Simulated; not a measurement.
**GaAs: density, localisation and related maps**

Input file:

```
crystal:
  lattice:
    - [4.0725807358, 2.7e-09, 0.0]
    - [-2.0362903703, 3.5269583748, 0.0]
    - [0.0, 0.0, 4.3756977333]
  atoms:
    - { symbol: Ga, position: [0.6666666667, 0.3333333333, 0.0] }
    - { symbol: As, position: [0.0, 0.0, 0.0] }
basis:
  ecutwfc: 420
kpoints:
  mp_grid: { grid: [18, 18, 16] }
  band_path:
    path:
      - [[0.0, 0.0, 0.0], [0.5, 0.0, 0.0], [0.33333333, 0.33333333, 0.0], [0.0, 0.0, 0.0], [0.0, 0.0, 0.5], [0.5, 0.0, 0.5], [0.33333333, 0.33333333, 0.5], [0.0, 0.0, 0.5]]
      - [[0.5, 0.0, 0.5], [0.5, 0.0, 0.0]]
      - [[0.33333333, 0.33333333, 0.5], [0.33333333, 0.33333333, 0.0]]
    npoints: 14
hamiltonian:
  xc: pbe
  dispersion: d3bj
scf:
  occupations: { method: gaussian, width: 0.1 }
  n_extra_bands: 6
output:
  forces: true
  stress: true
  eigenvalues: true
  populations: true
  dos: { projected: true, de: 0.02, nscf_kmesh: { grid: [22, 22, 20] } }
  bader: true
  write_density: true
  write_potential: true
  elf: true
  volumetric_format: npy
```

Launched as:

```sh
dft run input.yaml --threads 1 --pin off --max-ram 2560MiB --backend cpu --events-out ev --progress --plain --runs-dir out
```

Below, planes, directions and counts refer to the conventional cell (a = 4.07 Å, b = 4.07 Å, c = 4.38 Å, α = 90.00°, β = 90.00°, γ = 120.00°).

Space group P-6m2; a structure generated by program, which may or may not match a known phase.

Computed with DFT PBE+D3(BJ), scalar-relativistic, plane waves, PAW.

Core electrons are frozen (PAW), and the valence fields are smoothed inside the atomic spheres.

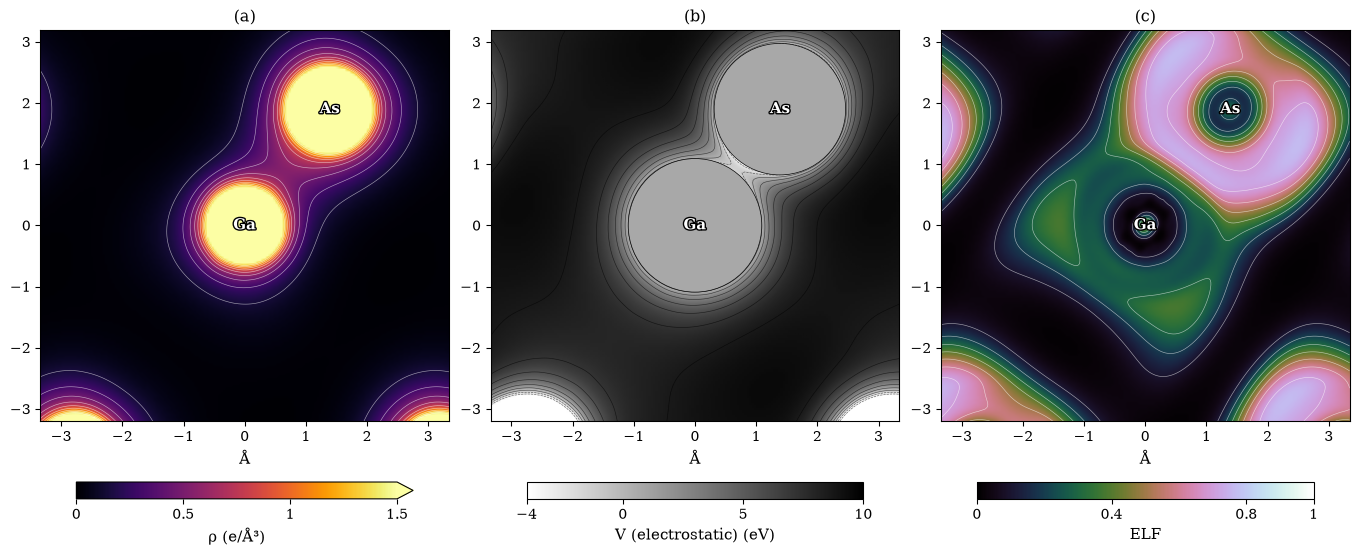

Figure 1. (a) valence charge density (pseudo); (b) electrostatic potential energy of an electron; (c) electron localisation function on the (111) plane of the conventional cell. Grey discs cover the atomic cores in the potential map.

**Read the bonding off the picture.**

- The plane passes through Ga and As nuclei.
- Ga–As (2.35 Å): ρ at the midpoint is about 0.56 e/Å³; the ELF is about 0.70 at the midpoint.
- Between the atoms the lowest density in this plane is 0.008 e/Å³.
- The features right at Ga lie inside the PAW spheres, where the map follows smoothed inner orbitals and isn't to be read closely.
- Outside the cores the potential energy rises away from the atoms and is highest about 2.3 Å from the nearest atoms; its zero is arbitrary.

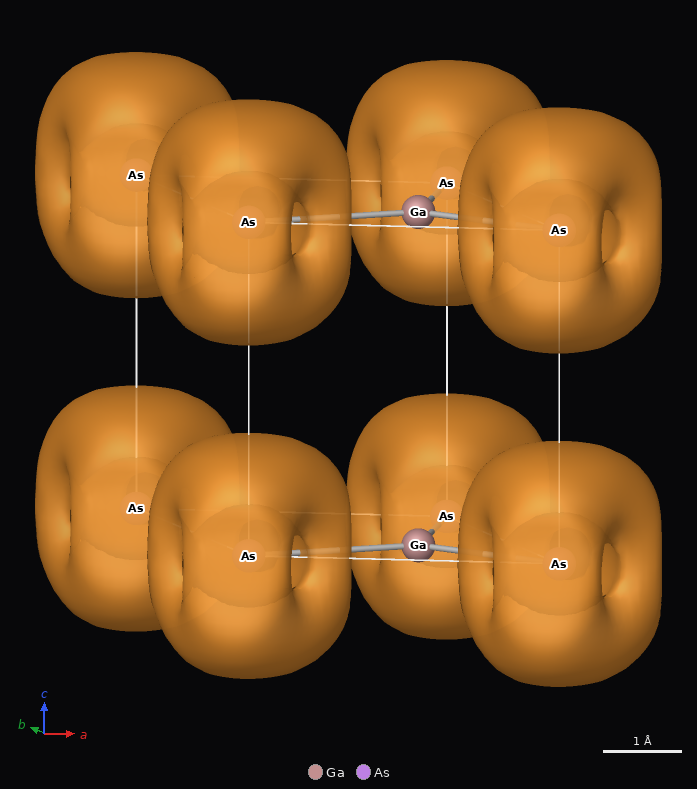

Figure 2. Isosurface of the electron localisation function at 0.6 (orange), seen slightly off an axis. Core shells and regions of very low density are left out. Sticks mark near contacts.

**Identify the bonds, lone pairs and shells in this picture.**

The surface consists of one region on As in which the atom's valence shell and bonds are merged, counted in one cell of 2 atoms. Regions shared between cells count once.

**Metal or insulator at this level of theory?**

It has no gap at the Fermi level in this calculation.

**Which way does charge flow, and how much by Bader's partition?**

Electrons move from Ga towards As. Bader charges: Ga +0.68 and As −0.68 e.

The PBE+D3(BJ) single point behind this (2 atoms in its input) took 3.2 min of wall time on one thread of Arm Neoverse N1, with a peak memory of 0.72 GiB. The host was shared with other jobs. The program was a development build.
